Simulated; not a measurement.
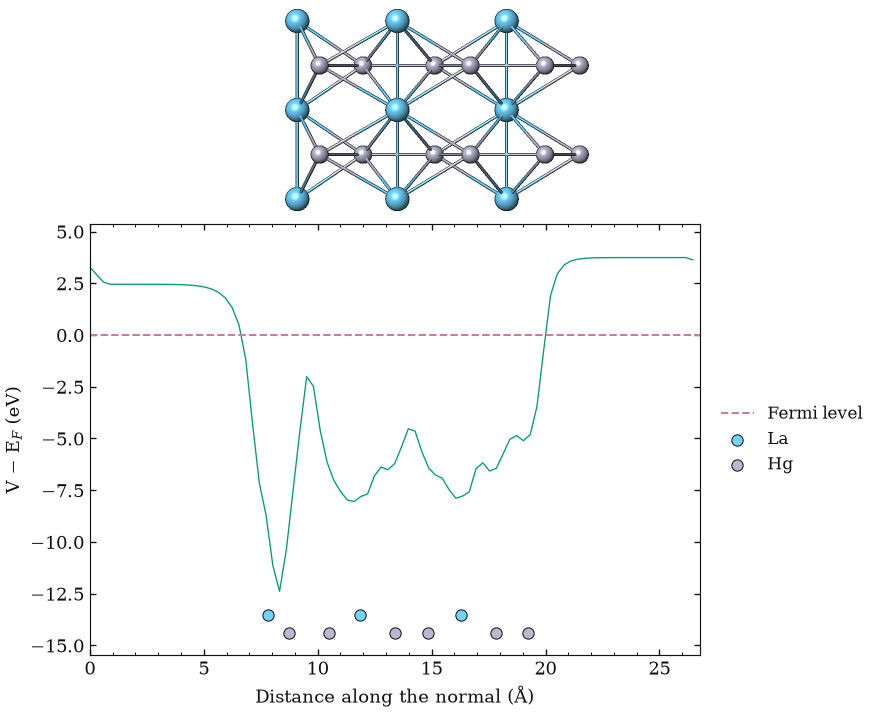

Plane-averaged electrostatic potential energy of an electron across the slab; circles at the bottom mark the heights of the atoms. The structure is drawn too. System: a (100) slab cut from LaHg2 (P6/mmm), ended by Hg above and La below, 9 atoms in the cell. Method: DFT PBE, scalar-relativistic, plane waves, PAW, no spin polarisation, 7×10×1 k mesh, 420 eV cutoff.

The work function is 3.74 eV at the right face and 2.45 eV at the left. The vacuum level is 1.29 eV higher at the right than at the left, so the slab carries a dipole along its normal; the ramp in the vacuum, at or near the edge of the plot, is the dipole correction that keeps each side flat. The outermost atoms are 11.4 Å apart, which leaves 15.3 Å of vacuum in a cell 26.8 Å high.

Spin-orbit coupling is left out, which matters for Hg.

Timing: the PBE single point behind this (9 atoms in its input) took 4.7 min of wall time on 2 threads of Arm Neoverse V2, with a peak memory of 2.2 GiB. The host was shared, so the time is rough. The program was a development build.
